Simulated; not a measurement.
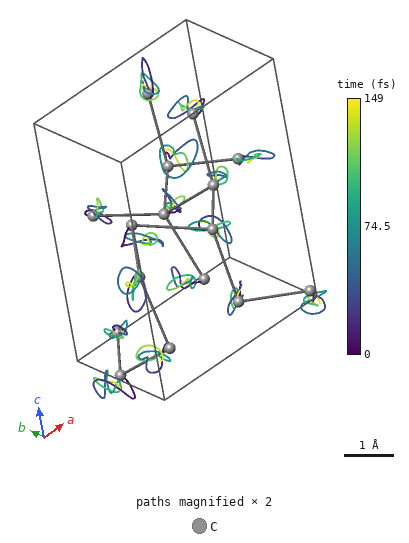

First-principles dynamics of a 16-atom cell of C, 149 fs long. It starts from the last geometry of an earlier run, with fresh velocities. Lines trace each atom's path, coloured by time; spheres stand at the starting positions. The excursions are magnified 2 times. Seen slightly off an axis in the reduced simulation cell.

Theory: DFT LDA, scalar-relativistic, plane waves, PAW. Set-up: plane-wave cutoff 420 eV; k-point mesh 3 × 3 × 3; Fermi-Dirac smearing 0.24 eV; low-accuracy preset; volume 1.1 times that of the reference cell; Langevin thermostat (NVT); set temperature 2240 K, then to 300 K over 112 steps, then to 300 K over 37 steps; time step 1 fs; friction 0.02 per fs.

How do the atoms move?

Root-mean-square distances from the starting positions over the second half, with the common drift of all atoms taken out: C 0.18 Å. That is small against the typical shortest distance between atoms in the first frame, about 1.5 Å: the atoms vibrate about their sites and the arrangement holds. Under the programmed temperature the kinetic temperature goes from 2069 K (first eighth) to 738 K (last eighth), with a peak of 2721 K. That is well off the final set point of 300 K. The potential energy in the second half lies on average 113 meV per atom below the first frame.

Limits of the set-up: the program's low-accuracy preset was used.

Run time: the LDA dynamics run behind this (16 atoms in its input) needed 10 min on one thread of Arm Neoverse V2. Launch command: `dft run input.yaml --threads 1 --pin off --max-ram 3072MiB --backend cpu --events-out ev --progress --plain --runs-dir out`. The host was shared with other jobs. The program was a development build.
